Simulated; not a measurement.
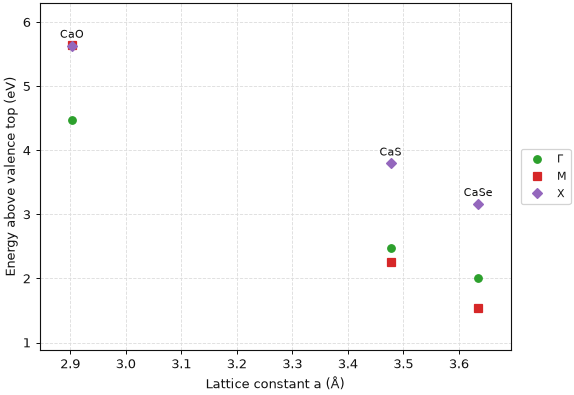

Lowest conduction level at each named k point, counted from the valence-band top at M, for three CsCl-type crystals against the lattice constant, each in a cell relaxed with r2SCAN. All by the program with HSE06, without spin-orbit coupling, no moments; potentials: built-in PAW set.

**How does the value at Γ change from O to Se?**

CaO 4.48, CaS 2.47 and CaSe 2.01 eV: it falls at each step to the heavier element.

**With the valence top at M, which of these have their lowest conduction level there too?**

CaS and CaSe (direct among these points); CaO has it at Γ.

| compound | a (Å) | k mesh | Γ (eV) | M (eV) | X (eV) |
| --- | --- | --- | --- | --- | --- |
| CaO | 2.903 | 6×6×6 | 4.48 | 5.64 | 5.63 |
| CaS | 3.477 | 6×6×6 | 2.47 | 2.26 | 3.80 |
| CaSe | 3.635 | 6×6×6 | 2.01 | 1.54 | 3.17 |

The PAW data sets were made with another functional. CaO and CaS: the k mesh is thin for exact exchange. The usual form of CaO is rocksalt. The usual form of CaS is rocksalt. CaSe: spin-orbit coupling is left out, which matters for Se. The usual form of CaSe is rocksalt.

Cost: 3 timed runs behind this (HSE06 single point; inputs of 2 atoms) needed 17 to 38 s of wall time each, on 2 threads of various AMD EPYC and Arm Neoverse processors. The hosts were shared, so the times are rough. The program was a development build.
